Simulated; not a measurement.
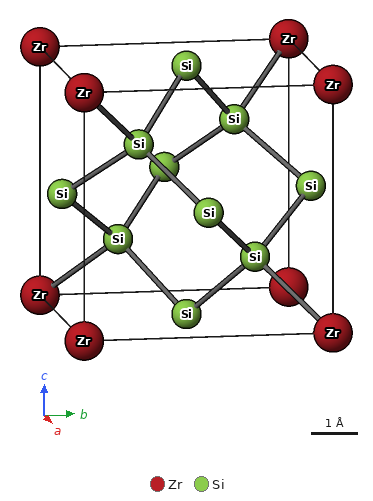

Phonons of crystalline ZrSi7 (a generated structure), space group P-43m (No. 215), at the zone centre. A ball-and-stick model of the cell of the calculation, seen slightly off an axis.

All numbers below come from DFT PBEsol, scalar-relativistic, plane waves, PAW. Set-up: plane-wave cutoff 420 eV; k-point mesh 6 × 6 × 6; occupations fermi dirac; smearing width 0.15 eV; no spin polarisation.

The frequencies depend somewhat on the k-mesh and the smearing.

Question: Give the spectrum at this point.

Answer: The calculation's cell holds 8 atoms, so there are 21 optical modes, in 8 levels. The optical modes span 4T₂ + 2T₁ + E + A₁. No level is unstable.

```json
{"level": "1", "symmetry": "T₂", "frequency (cm⁻¹)": "41", "activity": "infrared- and Raman-active"}
{"level": "2", "symmetry": "T₁", "frequency (cm⁻¹)": "82", "activity": "silent"}
{"level": "3", "symmetry": "T₂", "frequency (cm⁻¹)": "307", "activity": "infrared- and Raman-active"}
{"level": "4", "symmetry": "E", "frequency (cm⁻¹)": "335", "activity": "Raman-active"}
{"level": "5", "symmetry": "A₁", "frequency (cm⁻¹)": "379", "activity": "Raman-active"}
{"level": "6", "symmetry": "T₂", "frequency (cm⁻¹)": "385", "activity": "infrared- and Raman-active"}
{"level": "7", "symmetry": "T₁", "frequency (cm⁻¹)": "398", "activity": "silent"}
{"level": "8", "symmetry": "T₂", "frequency (cm⁻¹)": "441", "activity": "infrared- and Raman-active"}
```

In this calculation the crystal has no gap, so free carriers would screen its infrared response.

The modes drawn as arrows (one member of each degenerate set), 6 of the levels:

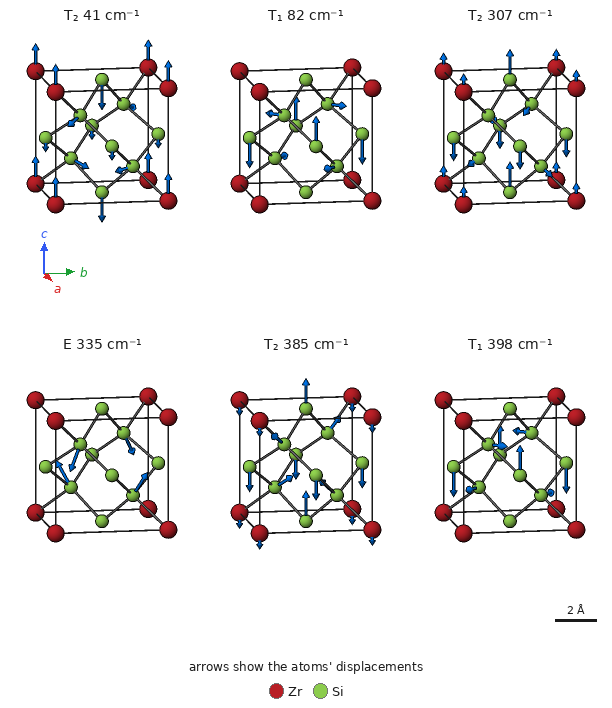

Timing: the PBEsol phonon run behind this took 40 s (wall time) on 4 threads of Intel Xeon 6975P-C (Granite Rapids), with a peak memory of 2.4 GiB. Launch command: `dft run input.yaml --threads 4 --pin off --max-ram 12288MiB --backend cpu --events-out ev --progress --plain --runs-dir out`. The host was shared, so the time is rough. The program was a development build.
